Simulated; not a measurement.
The compound is ZnO (space group Fm-3m, No. 225), taken as the input geometry of an electronic-structure calculation (not necessarily at equilibrium); the starting structure was generated, so it need not be a known form of this composition.

Space group Fm-3m (No. 225). a = 4.268 Å, b = 4.268 Å, c = 4.268 Å, α = 90.00°, β = 90.00°, γ = 90.00°
```tsv
atom	site	symmetry	x	y	z
Zn	4a	m-3m	0.0000	0.0000	0.0000
O	4b	m-3m	0.5000	0.0000	0.0000
```

Describe the stacking along [111], with columns A (0, 0), B (1/3, 2/3), C (2/3, 1/3) of the hexagonal mesh spanned by (a − b)/2 and (b − c)/2.

Zn(A) – O(C) – Zn(B) – O(A) – Zn(C) – O(B) (six layers in 7.39 Å).

O layers alone: CAB, the cubic close-packed type.

Zn: three octahedral sites in each hexagonal cell.

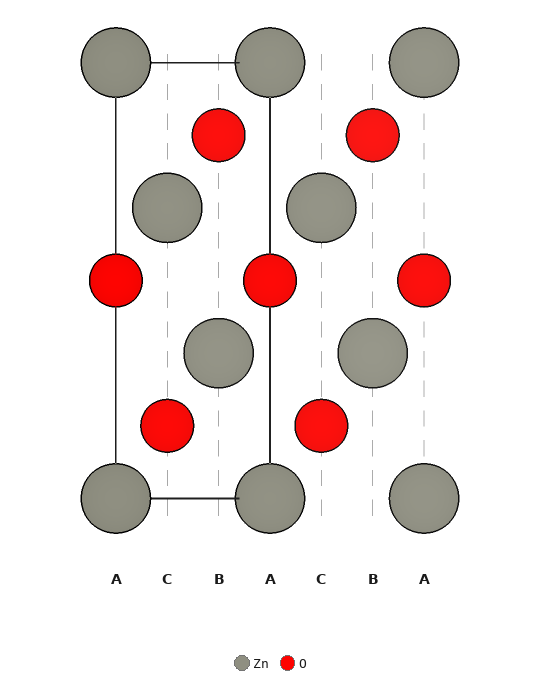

The picture looks along a close-packed row of the hexagonal mesh; [111] points upwards. The dashed lines mark the three columns A (0, 0), B (1/3, 2/3) and C (2/3, 1/3). The box is the hexagonal cell of the face-centred cubic lattice. The sequence starts with the first layer at or above the cell's origin.

Time and hardware: the HSE06 single point behind this (2 atoms in its input) took 19 s (wall time) on 4 threads of AMD EPYC (Zen 3), with a peak memory of 0.46 GiB. The host was shared, so the time is rough. The program was a development build.
